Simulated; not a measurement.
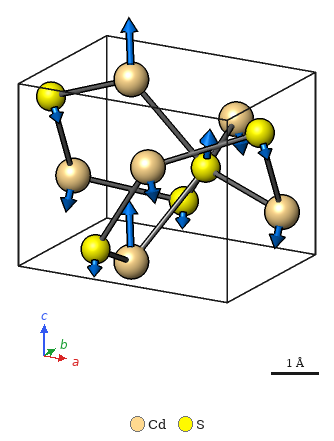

The lowest optical mode of solid CdS (a generated structure), space group P3₂21 (No. 154), at the zone centre. The blue arrows give the relative displacements of the atoms. Style: ball-and-stick. Shown: the cell of the calculation, slightly off an axis.

All numbers below come from DFT PBE, scalar-relativistic, plane waves, PAW.

Input file:
```yaml
crystal:
  lattice:
    - [6.6040175375, 2.89e-08, 0.0]
    - [-3.3020087938, 5.7192469401, 0.0]
    - [0.0, 0.0, 4.0018653515]
  atoms:
    - { symbol: Cd, position: [0.6201488294, 0.0, 0.6666666667] }
    - { symbol: Cd, position: [0.0, 0.6201488294, 0.3333333333] }
    - { symbol: Cd, position: [0.3798511706, 0.3798511706, 0.0] }
    - { symbol: S, position: [0.3693242637, 0.0, 0.1666666667] }
    - { symbol: S, position: [0.0, 0.3693242637, 0.8333333333] }
    - { symbol: S, position: [0.6306757363, 0.6306757363, 0.5] }
basis:
  ecutwfc: 420
kpoints:
  mp_grid: { grid: [6, 6, 8] }
hamiltonian:
  xc: pbe
scf:
  occupations: { method: fixed }
output:
  eigenvalues: true
phonons:
  method: dfpt
  dielectric: true
  rigid_motions: translations
  eigenvectors: true
  qmesh: [1, 1, 2]
  temperatures: { t_max: 1000, t_step: 100 }
  qpath:
    path:
      - [[0.0, 0.0, 0.0], [0.5, 0.0, 0.0], [0.33333333, 0.33333333, 0.0], [0.0, 0.0, 0.0], [0.0, 0.0, 0.5], [0.5, 0.0, 0.5], [0.33333333, 0.33333333, 0.5], [0.0, 0.0, 0.5]]
      - [[0.5, 0.0, 0.5], [0.5, 0.0, 0.0]]
      - [[0.33333333, 0.33333333, 0.5], [0.33333333, 0.33333333, 0.0]]
    npoints: 8
```

Run as
```bash
dft run input.yaml --threads 4 --pin off --max-ram 8192MiB --backend cpu --events-out ev --progress --plain --runs-dir out
```

Frequencies are those without the non-analytic (LO–TO) term.

Q: Is this crystal at a minimum with respect to the drawn distortion?

A: Yes: this softest mode has a real frequency, and so have all others here. That speaks for this wave vector alone: the rest of the zone isn't judged here. This is the E mode (doubly degenerate; one member of the set is drawn) at 47 cm⁻¹, the lowest optical level, infrared- and Raman-active by symmetry. It mainly bends the Cd–S bonds; the kinetic energy is shared as Cd 87 %, S 13 %. Its infrared intensity is 0.29 (D/Å)²/amu for the set.

The PBE phonon run behind this needed 15 min of wall time on 4 threads of Arm Neoverse N1, with a peak memory of 3.8 GiB. The host was shared with other jobs. The program was a development build.
